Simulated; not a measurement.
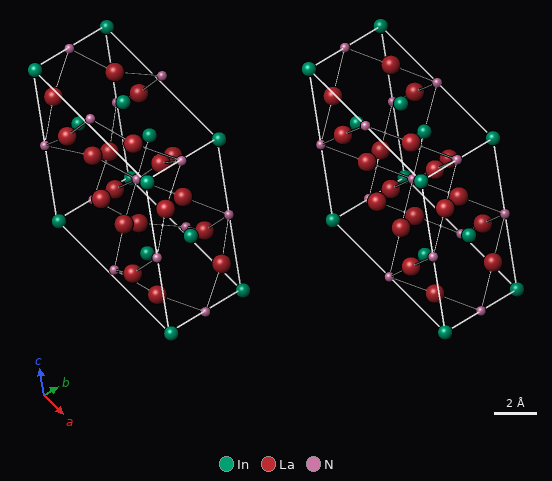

Two geometries of a defect cell of composition La$_{3}$InN, drawn at one scale. One is the start of a relaxation, the other its converged end. A ball-and-stick model of the cell of the calculation, seen slightly off an axis.

All numbers below come from an electronic-structure code, DFT PBEsol, scalar-relativistic, plane waves, PAW. Set-up: plane-wave cutoff 420 eV; k-point mesh 3 × 3 × 3; occupations gaussian; smearing width 0.05 eV; no spin polarisation; atoms relaxed in a fixed cell; force threshold 0.03 eV/Å; at most 40 steps.

**Which of the two is the end point?**

The left one is the relaxed one. Atoms near the defect were shaken at random by about 0.03 Å in each direction, so part of the fall in energy undoes that. The largest moves, 0.35 Å, are those of La atoms. Largest moves by element: La 0.35 Å, N 0.34 Å, In 0.24 Å. The cell doesn't change. Some distances before and after: In–N 2.564 → 3.020 Å, La–La 3.538 → 3.910 Å, La–La 3.581 → 3.844 Å, In–La 3.583 → 3.343 Å. Bond angles that change, for instance: La–N–La 179.1° → 155.4°, La–N–La 178.5° → 155.4°, N–La–N 179.6° → 157.7°. After 9 accepted moves (10 points after the start) the energy has fallen by 0.581 eV per cell of the calculation. Largest force component: 0.83 eV/Å at the start, 0.0077 eV/Å at the end. The line search rejected the trial step at point 5 of the run, counted from 0. The run took 3.9 min on 8 threads of Intel(R) Xeon(R) Platinum 8259CL CPU @ 2.50GHz (Skylake/Cascade Lake) (shared host), peak memory 3 GiB.
